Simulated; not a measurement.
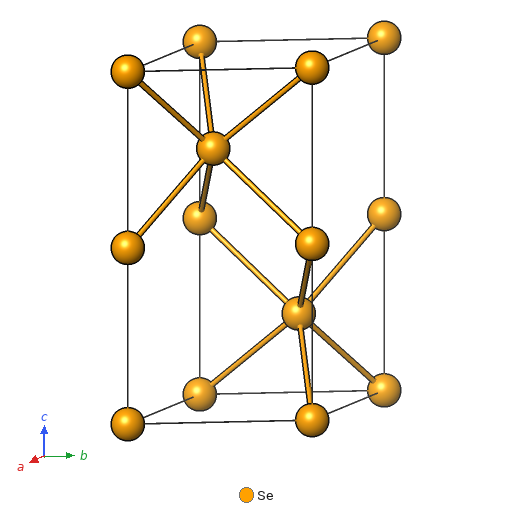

System: Se, space group P6_3/mmc (No. 194). The picture shows the conventional cell.

Starting cell:
```
Se
1.0
     3.76999    0.00000    0.00000
    -1.88500    3.26491    0.00000
     0.00000    0.00000    7.26082
Se
4
Direct
  0.00000 0.00000 0.00000
  0.00000 0.00000 0.50000
  0.33333 0.66667 0.25000
  0.66667 0.33333 0.75000
```

One of the inputs:
```
crystal:
  lattice:
    - [3.7190423844, 0.0, 0.0]
    - [-1.8595211922, 3.2207851826, 0.0]
    - [0.0, 0.0, 7.1626892111]
  atoms:
    - { symbol: Se, position: [0.0, 1.0, 1.0] }
    - { symbol: Se, position: [1.0, 1.0, 0.5] }
    - { symbol: Se, position: [0.3333333333, 0.6666666667, 0.25] }
    - { symbol: Se, position: [0.6666666667, 0.3333333333, 0.75] }
hamiltonian:
  xc: r2scan
  pseudopotentials:
    kind: paw
    paw:
      Se: "pseudopotentials/Se.paw"
basis:
  ecutwfc: 500
  fft_grid_basis: typed
kpoints:
  mp_grid: { grid: [11, 11, 5], shift: [0, 0, 0] }
magnetization:
  spin_polarized: false
scf:
  occupations: { method: fermi_dirac, width: 0.1 }
  lower_state_search: "off"
output:
  stress: true
  write_density: true
  write_potential: true
  elf: true
  volumetric_format: npy
```

Launched with:
```bash
dft run input.yaml --threads 1 --pin off --max-ram 3584MiB --backend cpu --events-out ev --progress --plain --runs-dir out
```

How it was computed, with an electronic-structure code: plane-wave DFT, scalar-relativistic PAW made under PBE with cores redone for the functional, no dispersion; the given relaxed cell is scaled uniformly, energy at zero smearing counts from the unscaled cell, pressure at the given Fermi-Dirac smearing is positive in compression. Level: r2SCAN, no spin polarisation.

wave cutoff 500 eV; smearing width 0.1 eV; k mesh 11×11×5.

V(given) is 22.34 Å³/atom.

Describe the result: the energy change per atom and pressure against V/V(given). The V/V(given) takes the values 0.88, 0.92, 0.96, 1.00, 1.04, 1.08, 1.12.

A third-order Birch–Murnaghan fit gives V0 = 22.36 Å³/atom, B0 = 72.9 GPa and B′ = 4.4. The energy change per atom is 93.25 meV at V/V(given) 0.88 and 58.99 meV at 1.12; the lowest computed point is at V/V(given) 1.00 (0.00 meV). The pressure falls from 12.44 GPa at V/V(given) 0.88 to −6.35 GPa at 1.12, and changes sign near 1.00.

```tsv
V/V(given)	energy change per atom (meV)	pressure (GPa)
0.88	93.25	12.44
0.92	38.57	7.42
0.96	9.10	3.37
1.00	0.00	0.10
1.04	7.32	-2.54
1.08	27.86	-4.66
1.12	58.99	-6.35
```

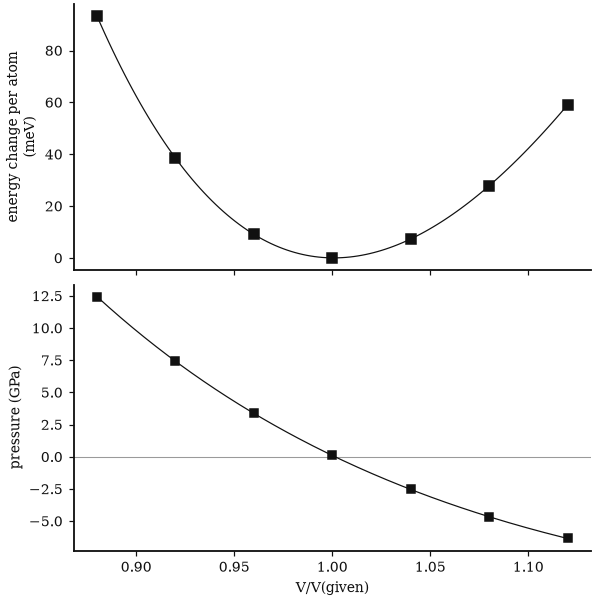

Time and hardware: 7 timed runs behind this (r2SCAN equation of state; inputs of 4 atoms) needed 20 to 32 s of wall time each (median 28 s), on one thread of Intel Xeon Platinum 8259CL (Skylake/Cascade Lake). The hosts were shared, so the times are rough. The program was a development build.
